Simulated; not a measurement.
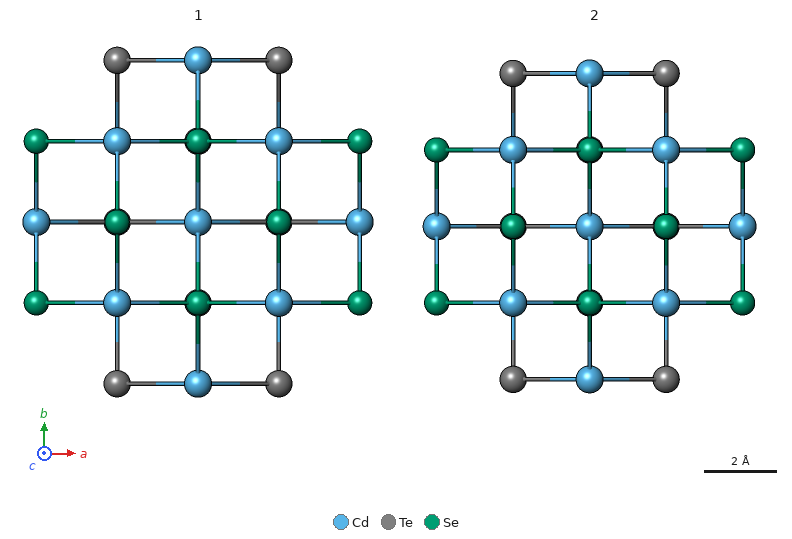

Two geometries of solid Cd$_{5}$Te$_{2}$Se$_{3}$ (a generated structure, set up in I-4m2) (coarse preliminary run), drawn at one scale. One is the start of a relaxation, the other its converged end. A ball-and-stick model of the atoms within 5.8 Å of the atom that moves most (axes of the conventional cell (2 times the calculation's cell)), seen along the c axis. Lengths and directions refer to the drawn axes.

Level of theory: DFT PBE, scalar-relativistic, plane waves, PAW. Set-up: plane-wave cutoff 420 eV; k-point mesh 6 × 6 × 6; occupations gaussian; smearing width 0.1 eV; no spin polarisation; cell and atoms relaxed; force threshold 0.04 eV/Å; at most 70 steps.

Q: Which of the two is the end point?

A: Structure 1 is the relaxed one. The largest moves relative to the cell, 0.28 Å, are those of Cd atoms. By element the largest moves are Cd 0.28 Å, Se 0.19 Å, Te 0.14 Å. Cell: a = b 4.263 → 4.506 Å (+5.7 %), c 30.144 → 31.701 Å (+5.2 %). Volume +17.5 %. Near-neighbour distances that change, for instance: Cd–Te 2.611 → 2.838 Å, Cd–Se 2.611 → 2.706 Å. Bond angles that change, for instance: Te–Cd–Te 109.5° → 105.1°, Cd–Te–Cd 109.5° → 105.1°, Se–Cd–Se 109.5° → 113.0°. The space group stays I-4m2 (No. 119). Over 3 accepted moves (4 points after the start) the energy falls by 166 meV per atom. The largest force component goes from 1.2 to 0.0075 eV/Å. Pressure: 10.29 GPa at the start and 0.05 GPa at the end. The SCF was repeated once at an unchanged geometry on a basis and grid sized afresh for the cell, which shifted the energy by 0.8 meV per atom at most. The run took 2.7 min on 4 threads of Arm Neoverse V2, with other jobs on the host, peak memory 1.4 GiB.
